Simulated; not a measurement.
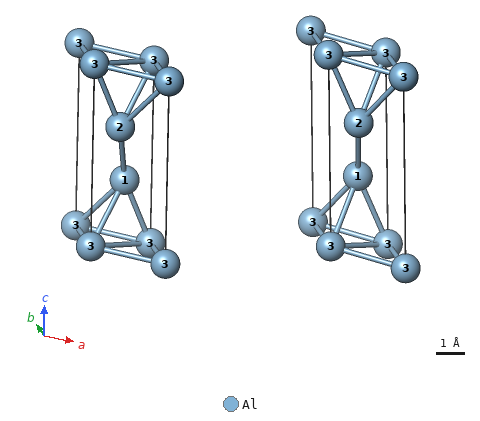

Two geometries of solid Al (a generated structure, set up in P-1), drawn at one scale. One is the start of a relaxation, the other its converged end. A ball-and-stick model of the cell of the calculation, seen slightly off an axis.

Computed with DFT PBE, scalar-relativistic, plane waves, PAW. Settings: plane-wave cutoff 420 eV; k-point mesh 18 × 18 × 8; occupations gaussian; smearing width 0.1 eV; no spin polarisation; cell and atoms relaxed; force threshold 0.01 eV/Å; at most 80 steps.

Which geometry has the lower energy?

Answer. The right one is the relaxed one. The largest moves relative to the cell, 0.17 Å, are those of Al1 and Al2. Al1 goes roughly along [−2 3 0]. The drawn cell changes as follows: a 2.799 → 2.861 Å (+2.2 %), b 2.875 → 2.858 Å (−0.6 %), c 6.992 → 7.226 Å (+3.3 %), α 95.9° → 90.4°, β 96.6° → 101.4°, γ 115.6° → 119.8°; the volume changes by +0.3 %. Among the contacts that change: Al1–Al3 3.043 → 2.863 Å, Al1–Al1 3.025 → 2.866 Å, Al1–Al2 2.793 → 2.896 Å, Al1–Al3 (another image) 2.762 → 2.865 Å. The space group, which depends on the tolerance, stays P-1 (No. 2). The energy falls by 0.103 eV per cell of the calculation in 10 accepted moves (12 points after the start). The largest force component goes from 0.16 to 0.0012 eV/Å. Pressure: 1.03 GPa at the start and 0.00 GPa at the end. The SCF was repeated twice at an unchanged geometry on a basis and grid sized afresh for the cell, which shifted the energy by 1.9 meV per cell of the calculation at most. Cost: 6.1 min on 1 thread of Arm Neoverse V2, with other jobs on the host, peak memory 0.9 GiB.
